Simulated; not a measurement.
H₆C₂O: several calculations on one system

**1. Relaxation**

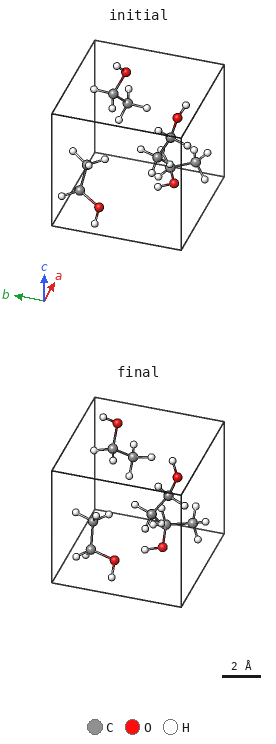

The structure of an amorphous cell of composition H₆C₂O before (top) and after (bottom) a relaxation, at one scale.

The picture is a ball-and-stick view of the cell of the calculation, seen from a free direction.

The cell holds 4 CH3CH2OH. The run prepares the start of a later molecular dynamics calculation, from a guessed geometry.

The calculation used DFT PBEsol, scalar-relativistic, plane waves, PAW.

The input:
```yaml
crystal:
  lattice:
    - [7.293633, 0.0, 0.0]
    - [0.0, 7.293633, 0.0]
    - [0.0, 0.0, 7.293633]
  atoms:
    - { symbol: C, position: [0.5695472, 0.6018805, 0.806473] }
    - { symbol: C, position: [0.4457445, 0.6728274, 0.9568416] }
    - { symbol: O, position: [0.5089814, 0.595172, 1.1248926] }
    - { symbol: H, position: [0.4301367, 0.6400635, 1.2223792] }
    - { symbol: H, position: [0.4510196, 0.8233749, 0.9616995] }
    - { symbol: H, position: [0.3029309, 0.6331531, 0.9295243] }
    - { symbol: H, position: [0.5279484, 0.6567852, 0.6733349] }
    - { symbol: H, position: [0.711125, 0.6424199, 0.8332735] }
    - { symbol: H, position: [0.5632119, 0.4524236, 0.8011364] }
    - { symbol: C, position: [0.0947979, 0.2144081, 0.720788] }
    - { symbol: C, position: [0.1158225, 0.1187697, 0.9034969] }
    - { symbol: O, position: [0.3048183, 0.1297465, 0.9527968] }
    - { symbol: H, position: [0.3196138, 0.0685719, 1.0701601] }
    - { symbol: H, position: [0.0291214, 0.1853922, 1.0072291] }
    - { symbol: H, position: [0.0712929, -0.0247888, 0.8923578] }
    - { symbol: H, position: [-0.0479554, 0.2106815, 0.6751991] }
    - { symbol: H, position: [0.1380041, 0.3572478, 0.732451] }
    - { symbol: H, position: [0.1801256, 0.1473162, 0.617716] }
    - { symbol: C, position: [0.1297079, 0.7708408, 0.5085627] }
    - { symbol: C, position: [0.0672042, 0.8056375, 0.3140022] }
    - { symbol: O, position: [0.0027944, 0.6351577, 0.24288] }
    - { symbol: H, position: [-0.0376896, 0.6562435, 0.1177728] }
    - { symbol: H, position: [-0.0420668, 0.9094315, 0.3123743] }
    - { symbol: H, position: [0.1815976, 0.8586902, 0.2314457] }
    - { symbol: H, position: [0.1809661, 0.897075, 0.5710787] }
    - { symbol: H, position: [0.015612, 0.7192607, 0.5905846] }
    - { symbol: H, position: [0.2390111, 0.6685795, 0.5097521] }
    - { symbol: C, position: [0.6501921, 0.1031686, 0.337863] }
    - { symbol: C, position: [0.5064901, 0.2519705, 0.3512427] }
    - { symbol: O, position: [0.3318386, 0.1641202, 0.3442019] }
    - { symbol: H, position: [0.2385751, 0.2588024, 0.3527214] }
    - { symbol: H, position: [0.5230602, 0.3287034, 0.4799031] }
    - { symbol: H, position: [0.5222587, 0.3497158, 0.2376063] }
    - { symbol: H, position: [0.787967, 0.1620515, 0.3425137] }
    - { symbol: H, position: [0.6350073, 0.0069071, 0.4514813] }
    - { symbol: H, position: [0.6342068, 0.0278946, 0.2094719] }
basis:
  ecutwfc: 420.0
kpoints:
  mp_grid: { grid: [1, 1, 1] }
hamiltonian:
  xc: pbesol
scf:
  occupations: { method: fermi_dirac, width: 0.05 }
  lower_state_search: "off"
relax:
  f_tol: 0.3
  max_steps: 15
  adjacent_minimum: "off"
output:
  write_density: true
  write_potential: true
  elf: true
  volumetric_format: npy
```

Launched with:
```bash
dft run input.yaml --threads 1 --pin off --max-ram 3072MiB --backend cpu --events-out ev --progress --plain --runs-dir out
```

Q: Summarise the run.

A: Over 8 geometry steps the energy falls by 22.1 meV per atom. Largest force component left free by the constraints: 0.53 eV/Å at the start, 0.15 eV/Å at the end. H22 moves most: 1.14 Å roughly along [0 −2 1]. By element the largest moves are H 1.14 Å, O 0.86 Å, C 0.61 Å. The lattice vectors keep their values. Near-neighbour distances that change, for instance: O12–H13 0.971 → 0.998 Å, O30–H31 0.971 → 0.992 Å, C19–H27 1.092 → 1.105 Å, C11–H14 1.099 → 1.110 Å. Bond angles that change, for instance: C10–C11–O12 107.1° → 111.3°, C29–O30–H31 107.7° → 110.6°. Cost: 30 s on 1 thread of Intel(R) Xeon(R) Platinum 8259CL CPU @ 2.50GHz (Skylake/Cascade Lake), on a shared host, peak memory 0.45 GiB.

Limits of the set-up: the periodic images lie only 7.3 Å apart, so the values are limited by the cell's size.

**2. Dynamics**

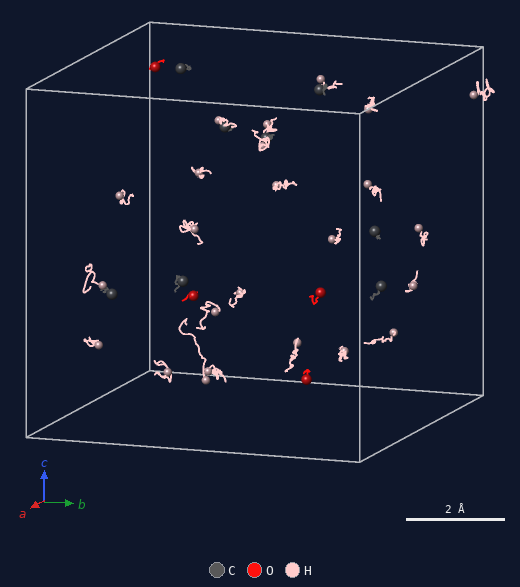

A Born-Oppenheimer molecular dynamics run of a periodic cell with 4 CH3CH2OH at 0.789 g/cm³, 100 fs long. Lines trace each atom's path, in the colour of its element; spheres stand at the starting positions. Seen slightly off an axis in the simulation cell.

These are results of DFT PBEsol, scalar-relativistic, plane waves, PAW, not measurements. Set-up: plane-wave cutoff 420 eV; k-point mesh 1 × 1 × 1; Fermi-Dirac smearing 0.05 eV; Langevin thermostat (NVT); set temperature 350 K; time step 0.5 fs; friction 0.02 per fs.

Q: Describe the motion.

A: Root-mean-square distances from the starting positions over the second half, with the common drift of all atoms taken out: H 0.41 Å, C 0.20 Å, O 0.20 Å. The heavy atoms stay within a fraction of a molecule's size of their starting places; so short a run doesn't tell a liquid from a solid.

Limits of the set-up: the periodic images lie only 7.3 Å apart, so the values are limited by the cell's size.

**3. Dynamics**

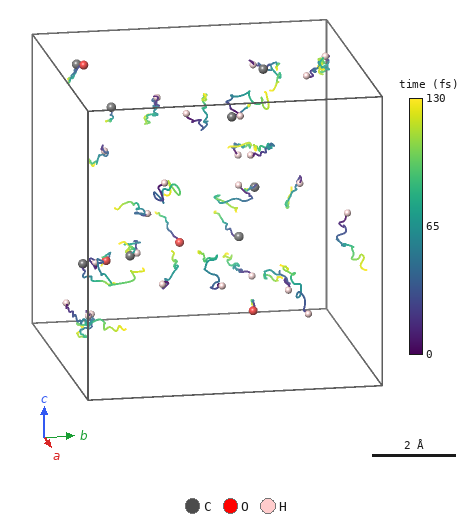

Molecular dynamics of a periodic cell with 4 CH3CH2OH at 0.789 g/cm³, 130 fs long. It starts from the last geometry of an earlier run, with fresh velocities. Lines trace each atom's path, coloured by time; spheres stand at the starting positions. Seen slightly off an axis in the simulation cell.

These are results of DFT PBEsol, scalar-relativistic, plane waves, PAW, not measurements. Settings: plane-wave cutoff 420 eV; k-point mesh 1 × 1 × 1; Fermi-Dirac smearing 0.05 eV; Nosé-Hoover thermostat (NVT); set temperature 350 K; time step 0.5 fs; thermostat time 200.0 fs.

Input file:
```yaml
crystal:
  lattice:
    - [7.293633, 0.0, 0.0]
    - [0.0, 7.293633, 0.0]
    - [0.0, 0.0, 7.293633]
  atoms:
    - { symbol: C, position: [0.60031124, 0.56472396, 0.84567177] }
    - { symbol: C, position: [0.50289559, 0.68977851, 0.97880343] }
    - { symbol: O, position: [0.55413061, 0.64611314, 1.15838147] }
    - { symbol: H, position: [0.55354547, 0.76587785, 1.22344748] }
    - { symbol: H, position: [0.52821063, 0.83214651, 0.95517768] }
    - { symbol: H, position: [0.34698716, 0.68470077, 0.95246377] }
    - { symbol: H, position: [0.59285095, 0.62986424, 0.70808854] }
    - { symbol: H, position: [0.75045365, 0.56473705, 0.88854963] }
    - { symbol: H, position: [0.53160758, 0.42301037, 0.84597462] }
    - { symbol: C, position: [0.07806877, 0.25355259, 0.75562298] }
    - { symbol: C, position: [0.09304345, 0.13274502, 0.91458177] }
    - { symbol: O, position: [0.27808394, 0.12230036, 0.96139183] }
    - { symbol: H, position: [0.28977808, 0.13588064, 1.09635721] }
    - { symbol: H, position: [0.00488626, 0.19920616, 1.02236059] }
    - { symbol: H, position: [0.0435426, -0.0123506, 0.88593235] }
    - { symbol: H, position: [-0.06663673, 0.27278457, 0.72001983] }
    - { symbol: H, position: [0.1155135, 0.40205236, 0.79157972] }
    - { symbol: H, position: [0.14589406, 0.21776733, 0.6237795] }
    - { symbol: C, position: [0.16176042, 0.72493588, 0.47764355] }
    - { symbol: C, position: [0.1043174, 0.68250244, 0.29358926] }
    - { symbol: O, position: [0.07329492, 0.4866535, 0.27480151] }
    - { symbol: H, position: [-0.01055882, 0.45814305, 0.36951294] }
    - { symbol: H, position: [-0.02601778, 0.75422759, 0.25371789] }
    - { symbol: H, position: [0.21183719, 0.70642171, 0.18461904] }
    - { symbol: H, position: [0.17151697, 0.87654243, 0.48571801] }
    - { symbol: H, position: [0.04514023, 0.69075415, 0.55927311] }
    - { symbol: H, position: [0.29019834, 0.64622132, 0.52285629] }
    - { symbol: C, position: [0.58374075, 0.06135818, 0.35831256] }
    - { symbol: C, position: [0.49102123, 0.23927502, 0.35208172] }
    - { symbol: O, position: [0.30990908, 0.19220253, 0.28967023] }
    - { symbol: H, position: [0.23714796, 0.31097943, 0.29022771] }
    - { symbol: H, position: [0.4805237, 0.30027035, 0.49238554] }
    - { symbol: H, position: [0.57393345, 0.33372622, 0.27106657] }
    - { symbol: H, position: [0.73255828, 0.07478314, 0.40097396] }
    - { symbol: H, position: [0.51564004, -0.02612104, 0.47000571] }
    - { symbol: H, position: [0.56738628, 0.00811052, 0.22105356] }
basis:
  ecutwfc: 420.0
kpoints:
  mp_grid: { grid: [1, 1, 1] }
hamiltonian:
  xc: pbesol
scf:
  occupations: { method: fermi_dirac, width: 0.05 }
  lower_state_search: "off"
md:
  timestep: 0.5
  n_steps: 260
  ensemble: nvt_nose_hoover
  temperature: 350.0
  initial_velocities: maxwell_boltzmann
  seed: 193875
  nose_hoover: { tau: 200.0, chain_length: 3 }
```

Run as
```bash
dft run input.yaml --threads 1 --pin off --max-ram 3072MiB --backend cpu --events-out ev --progress --plain --runs-dir out
```

What do the traces tell about the motion?

Root-mean-square distances from the starting positions over the second half, with the common drift of all atoms taken out: H 0.77 Å, O 0.61 Å, C 0.49 Å. The heavy atoms stay within a fraction of a molecule's size of their starting places; so short a run doesn't tell a liquid from a solid. Over the second half the temperature averages 316 K (spread ±30 K). The potential energy in the second half lies on average 4.6 meV per atom above the first frame. The conserved quantity stays between −0.11 and 0.043 meV per atom of its start. A straight-line fit has a slope that amounts to +0.0064 meV per atom over 130 fs (under 0.1 % of the mean kinetic energy), and the ripple about it is 0.9 % of the kinetic energy's fluctuation. With a drift under 2 % and a ripple under 7 %, the integration is accurate.

Limits of the set-up: the periodic images lie only 7.3 Å apart, so the values are limited by the cell's size.
